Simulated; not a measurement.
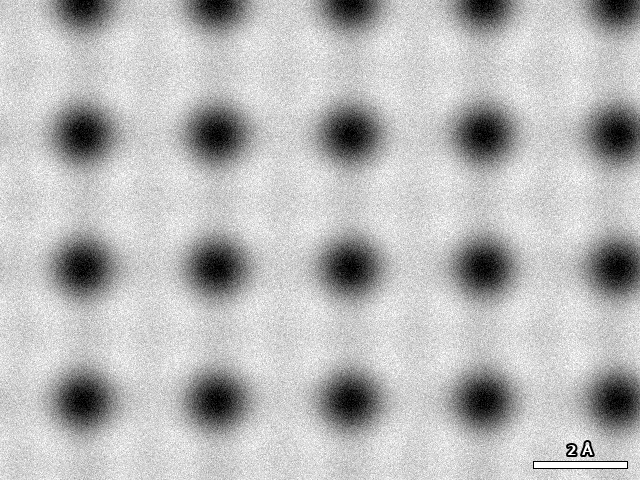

HRTEM-like image of ThS (Fm-3m, No. 225). Simulated in the weak-phase-object approximation with neutral-atom potentials: 80 kV, Cs = 20 µm, defocus −110 Å (negative is underfocus), defocus spread 12 Å, aperture 0.78 1/Å. Shot noise was added. Model: the input geometry of an electronic-structure calculation (not necessarily at equilibrium).

```xyz
8
Lattice="5.8296 0.0000 0.0000 0.0000 5.8296 0.0000 0.0000 0.0000 5.8296" Properties=species:S:1:pos:R:3 pbc="T T T"
Th    2.9148    0.0000    0.0000
S     0.0000    0.0000    0.0000
Th    2.9148    2.9148    2.9148
S     0.0000    2.9148    2.9148
Th    0.0000    0.0000    2.9148
S     2.9148    0.0000    2.9148
Th    0.0000    2.9148    0.0000
S     2.9148    2.9148    0.0000
```

> Which beam direction gives this image, [001], [211] or [110]? (Directions equivalent by symmetry count as one.)

[001]. The projected cells are 2.91 × 2.91 Å, 90° for [001]; 2.06 × 3.37 Å, 90° for [211]; 3.57 × 3.57 Å, 109° for [110], and the image repeats as the [001] one does.

The PBE single point behind this (2 atoms in its input) took 2.1 s on 2 threads (processor not recorded). The program was a development build.
